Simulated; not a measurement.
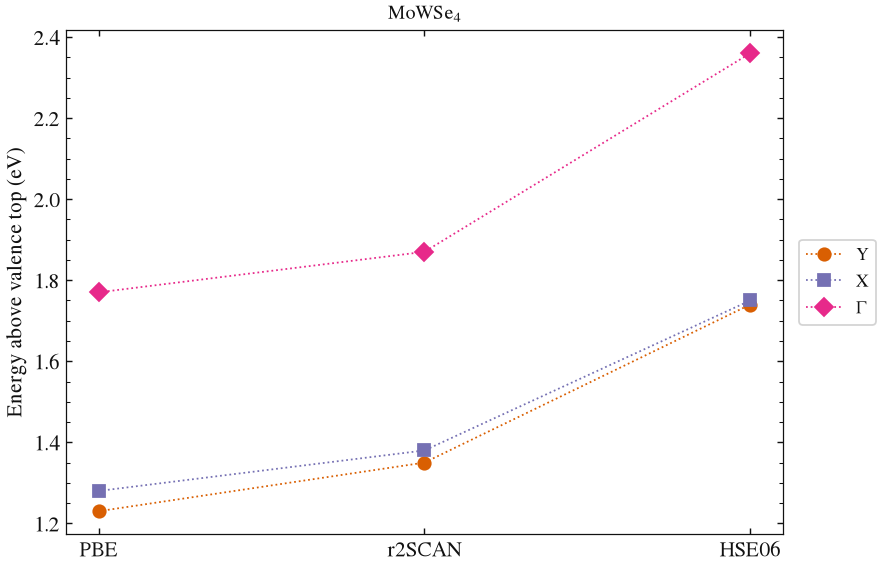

Lowest conduction level at each named k point, counted from the valence-band top at Γ, by several methods on one cell of MoWSe₄, space group Pmma, 12 atoms in the cell, relaxed with r2SCAN+rVV10; a = 13.12 Å, b = 3.30 Å, c = 5.72 Å, α = 90.00°, β = 90.00°, γ = 90.00°. All runs are without spin-orbit coupling and carry no moments. In reduced coordinates of the cell that was run, Y is (0, 0, 0.5) and X is (0, 0.5, 0). The smallest gap lies off these points.

| method | program | Y (eV) | X (eV) | Γ (eV) |
| --- | --- | --- | --- | --- |
| PBE | unnamed code | 1.23 | 1.28 | 1.77 |
| r2SCAN | unnamed code | 1.35 | 1.38 | 1.87 |
| HSE06 | unnamed code | 1.74 | 1.75 | 2.36 |

Question: Estimate the PBE0 values. It was run as: PBE0, built-in PAW set, 2×4×4 k mesh, 420 eV cutoff, fixed occupations.

Answer: PBE0 keeps the long-range exact exchange that HSE06 screens off, so it lies above HSE06, here by 0.67 eV at Y. PBE0 gives 2.41 eV at Y, 2.42 eV at X and 3.05 eV at Γ, which is +1.18 eV from PBE at Y.

Question: Does PBE0 shift these levels rigidly from PBE?

Answer: The shifts are +1.18 eV at Y, +1.14 eV at X and +1.28 eV at Γ, and at points that aren't plotted +1.28 eV (S), +1.29 eV (Z), +1.22 eV (T), +1.17 eV (U) and +1.28 eV (R): over the named points that both runs hold, a spread of 0.15 eV on a mean of 1.23 eV, so one shift describes them well.

Question: How do the methods rank at Y?

Answer: From low to high: PBE 1.23, r2SCAN 1.35, HSE06 1.74, PBE0 2.41 eV.

Settings. PBE: built-in PAW set, 2×8×4 k mesh, 420 eV cutoff, Fermi-Dirac smearing of 0.02 eV. r2SCAN: built-in PAW set, 2×8×4 k mesh, 500 eV cutoff, fixed occupations. HSE06: built-in PAW set, 2×4×4 k mesh, 420 eV cutoff, fixed occupations.

Spin-orbit coupling is left out, which matters for W, Mo and Se. The cell was built by a generator and needn't be a form met in nature. r2SCAN, HSE06 and PBE0: the PAW data sets were made with another functional. LDA, GGA and most meta-GGA functionals understate gaps. HSE06 and PBE0: the k mesh is coarse, so the values aren't converged, least of all with exact exchange. Over all k points computed the smallest gap is 0.91 eV in PBE, 1.02 eV in r2SCAN, 1.40 eV in HSE06 and 2.05 eV in PBE0, from the valence top at Γ to the conduction bottom at a point off the named ones. In reduced coordinates of the cell that was run, S is (0, 0.5, 0.5), Z is (0.5, 0, 0), T is (0.5, 0, 0.5), U is (0.5, 0.5, 0) and R is (0.5, 0.5, 0.5).

Wall times with 12 atoms in the input: r2SCAN single point, 11 s; PBE band structure, 12 s; PBE0 single point, 3 min; HSE06 single point, 3.1 min. They ran on one NVIDIA H100 GPU, with 2 threads of AMD EPYC 7R13 (Zen 3). The times give a sense of scale, and aren't a controlled comparison. The hosts were shared with other jobs. The program was a development build.
